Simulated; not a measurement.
Input of the run:

```
crystal:
  lattice:
    - [5.2974230598, 0.0, 0.0]
    - [-2.6487115299, 4.5877029444, 0.0]
    - [0.0, 0.0, 4.245202916]
  atoms:
    - { symbol: Na, position: [0.0, 0.0, 0.0] }
    - { symbol: Ti, position: [0.3333333333, 0.6666666667, 0.224199127] }
    - { symbol: Ti, position: [0.6666666667, 0.3333333333, 0.775800873] }
    - { symbol: O, position: [0.5, 0.0, 0.0] }
    - { symbol: O, position: [0.0, 0.5, 0.0] }
    - { symbol: O, position: [0.5, 0.5, 0.0] }
    - { symbol: O, position: [0.0, 0.0, 0.5] }
basis:
  ecutwfc: 420
kpoints:
  mp_grid: { grid: [12, 12, 10] }
  band_path:
    path:
      - [[0.0, 0.0, 0.0], [0.5, 0.0, 0.0], [0.33333333, 0.33333333, 0.0], [0.0, 0.0, 0.0], [0.0, 0.0, 0.5], [0.5, 0.0, 0.5], [0.33333333, 0.33333333, 0.5], [0.0, 0.0, 0.5]]
      - [[0.5, 0.0, 0.5], [0.5, 0.0, 0.0]]
      - [[0.33333333, 0.33333333, 0.5], [0.33333333, 0.33333333, 0.0]]
    npoints: 14
hamiltonian:
  xc: pbe
scf:
  occupations: { method: gaussian, width: 0.1 }
  n_extra_bands: 17
output:
  forces: true
  stress: true
  eigenvalues: true
  populations: true
  dos: { projected: true, de: 0.02, nscf_kmesh: { grid: [15, 15, 12] } }
  bader: true
  write_density: true
  write_potential: true
  elf: true
  volumetric_format: npy
```

Command:
```bash
dft run input.yaml --threads 1 --pin off --max-ram 2560MiB --backend cpu --events-out ev --progress --plain --runs-dir out
```

What Bader charges does it give?

The Bader charges are Ti +1.93 e, Na +0.85 e and O from −1.33 to −1.12 e. Summed over the cell, Ti gives up most (3.9 e) and O takes most (4.7 e). The charges of the O atoms differ by up to 0.21 e, so they sit on unlike sites.

The structure is an invented one, so it need not be a known or stable phase.

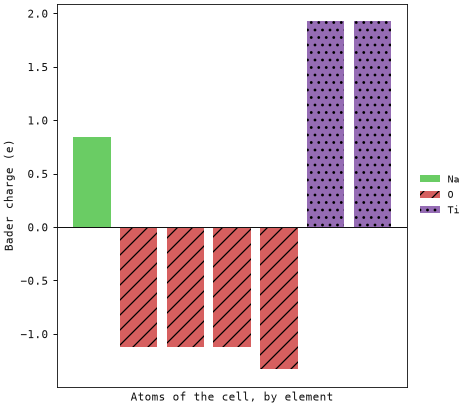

Bader charges of the atoms (positive: electrons lost).

The PBE single point behind this (7 atoms in its input) needed 2.6 min (wall time) on one thread of Arm Neoverse V2, with a peak memory of 1 GiB. The host was shared with other jobs. The program was a development build.
